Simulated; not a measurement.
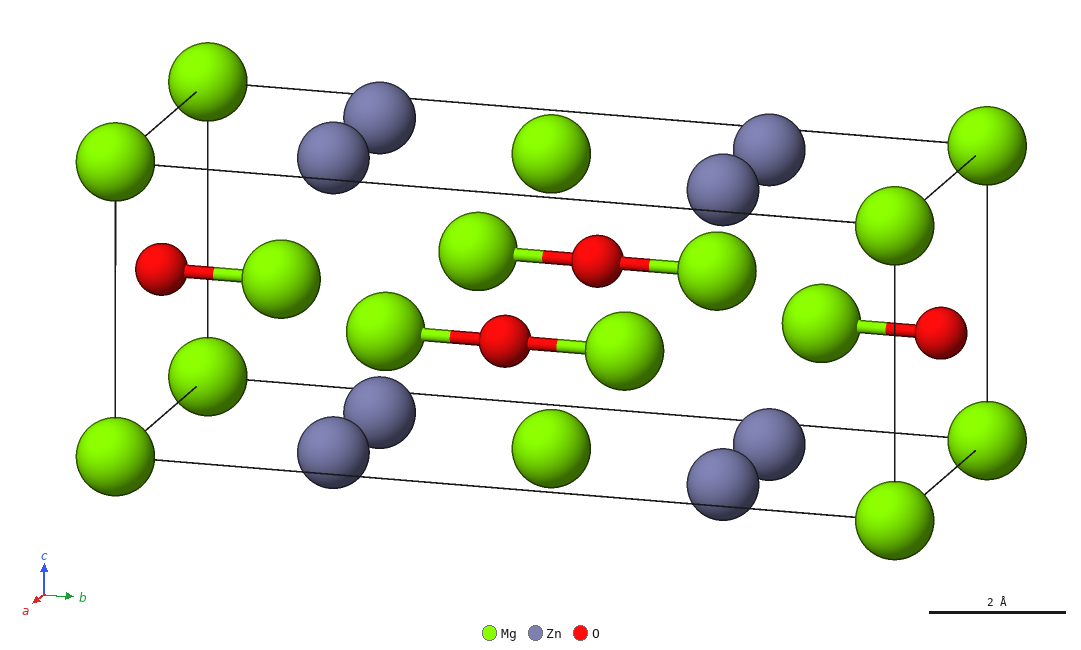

A ball-and-stick rendering, viewed slightly off an axis. The edges of the conventional unit cell are marked. Cell: a = 4.63 Å, b = 12.02 Å, c = 4.51 Å, α = 90.00°, β = 90.00°, γ = 90.00°.

Starting structure: a structure type filled with these elements by a generator (whether the compound takes this form wasn't checked). Earlier steps of the study, as a rule a relaxation of our own, may have changed the cell and positions, so they can lie some per cent off the listed ones. A calculation with the program used it as input.

Q: Summary of the structure:

A: It has the composition Mg3Zn2O. The atoms follow space group Cmmm (No. 65); the Bravais lattice is base-centred orthorhombic. Content of the cell: 6 Mg, 4 Zn, 2 O (Z = 2). The O atoms are each bonded to two Mg in a linear arrangement at about 1.8 Å. Mg takes two kinds of site: 4j with one O at about 1.8 Å; 2a with no bonds drawn. Some metal-metal contacts may not be counted. The bonds build separate Mg2O groups; some Mg and Zn atoms stand without bonds in the drawing.

The calculation: unnamed code, DFT PBE, scalar-relativistic, plane waves, PAW, with a cutoff energy of 420 eV, k-points about 0.17 Å⁻¹ apart, Gaussian smearing of 0.1 eV, no spin polarisation.

Q: Predict the gap.

A: No gap: in this calculation bands cross the Fermi level.

Q: What are the atomic charges by Bader's partition?

A: Mg +1.13 to +1.49 e; Zn -1.20 e; O -1.71 e.

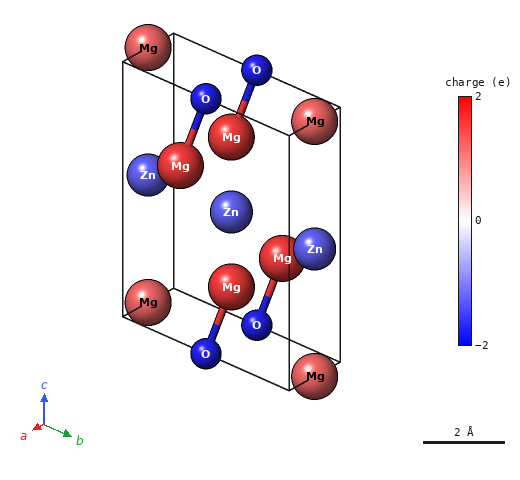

The atoms coloured by those charges. The run's cell of 6 atoms is drawn in a reduced setting, so axes and origin can differ from the first picture.

Q: Can this geometry be taken as optimised?

A: Yes. All forces vanish to within 0.01 eV/Å. The pressure is 0.0 GPa, close to zero.

Time and hardware: the PBE single point behind this (6 atoms in its input) took 6.4 min of wall time on one thread of Intel Xeon at 2.5 GHz (Skylake/Cascade Lake), with a peak memory of 1.1 GiB. The command was `dft run input.yaml --threads 1 --pin off --max-ram 2560MiB --backend cpu --events-out ev --progress --plain --runs-dir out`. The host was shared, so the time is rough. The program was a development build.
